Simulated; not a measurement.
Given this structure, the end point of a relaxation with DFT, PAW plane waves, pbe; the starting structure was generated, so it need not be a known form of this composition, written in its standard cell:

```cif
data_structure
_symmetry_space_group_name_H-M 'Fm-3m'
_symmetry_Int_Tables_number 225
_cell_length_a 6.2065
_cell_length_b 6.2065
_cell_length_c 6.2065
_cell_angle_alpha 90.000
_cell_angle_beta 90.000
_cell_angle_gamma 90.000
_cell_volume 239.08
loop_
_atom_site_label
_atom_site_type_symbol
_atom_site_symmetry_multiplicity
_atom_site_Wyckoff_symbol
_atom_site_fract_x
_atom_site_fract_y
_atom_site_fract_z
_atom_site_occupancy
Y1 Y 4 a 0.00000 0.00000 0.00000 1
Sb1 Sb 4 b 0.50000 0.00000 0.00000 1
```

**Predict the [210] zone-axis pattern (200 kV, kinematic, B = 0.5 Å²).**

The spots form a rectangular net whose two shortest vectors correspond to d = 3.10 Å and 1.39 Å, 90.0° apart. They are 0 0 2 and 2 -4 0. The pattern has symmetry 2mm. The lattice centring (F) removes all reflections that break h + k = 2n, h + l = 2n.

Strongest reflections with d > 0.80 Å, one of each family (|F|² from tabulated Gaussian fits of the electron scattering factors, times a small damping for the curvature of the Ewald sphere):

```tsv
hkl	d (Å)	I (strongest = 100)
0 0 2	3.103	100
0 0 4	1.552	26
2 -4 0	1.388	19
2 -4 2	1.267	15
2 -4 4	1.034	9
0 0 6	1.034	9
```

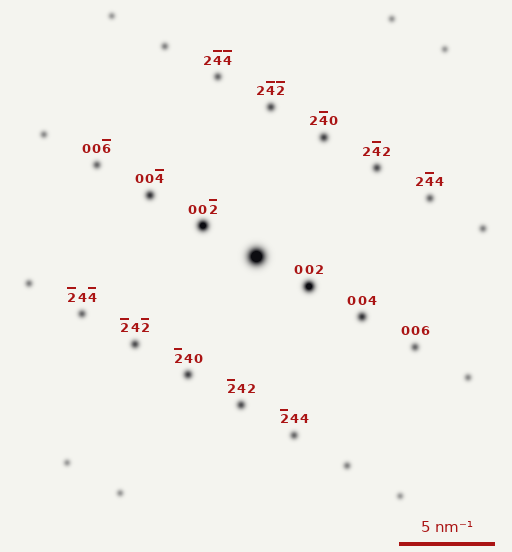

Calculated pattern, seen from the source side with [210] pointing towards the source.

Time and hardware: the run behind this (2 atoms in its input) needed 6.3 s of wall time on 2 threads of AMD EPYC 9R14 (Zen 4). Launch command: `dft run input.yaml --threads 2 --pin off --max-ram 3584MiB --backend cpu --events-out ev --progress --plain --runs-dir out`. The host was shared with other jobs. The program was a development build.
